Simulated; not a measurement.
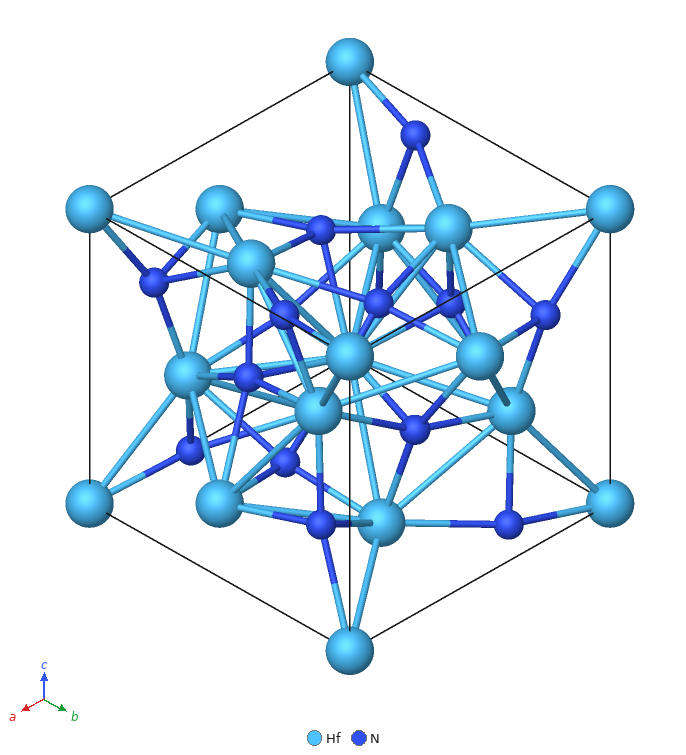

Ball-and-stick representation of a periodic structure, projected along [111]. The wireframe shows the conventional unit cell.

The lattice constants are a = 6.701 Å, b = 6.701 Å, c = 6.500 Å, α = 90.00°, β = 90.00°, γ = 90.00°.

A stick is drawn for Hf–Hf up to 3.22 Å, Hf–N up to 2.74 Å (cut-off distances).

The composition is Hf3N4.

Q: To which lattice type does it belong?

A: Body-centred tetragonal.

Q: Describe the environment of the Hf atoms.

A: Eight Hf and eight N (about 3.1 Å to Hf, 2.2 to 2.4 Å to N). Some metal-metal contacts may not be counted.

Q: Describe the connectivity.

A: The bonds build a three-dimensional framework.

It goes back to a structure as deposited in the Crystallography Open Database. The cell was then strained or its atoms displaced on purpose. The atoms were relaxed in a fixed cell with DFT, PBE, plane-wave PAW, scalar-relativistic.

At this level of theory the cell isn't at rest (compressed, at 12 GPa), so its distances can differ from those at equilibrium, the more so the softer the solid.

The run behind this (14 atoms in its input) took 63 s (wall time) on 4 threads of Arm Neoverse V1, with a peak memory of 1.1 GiB. Command: `dft run input.yaml --threads 4 --pin off --max-ram 8192MiB --backend cpu --events-out ev --progress --plain --runs-dir out`. The host was shared with other jobs. The program was a development build.
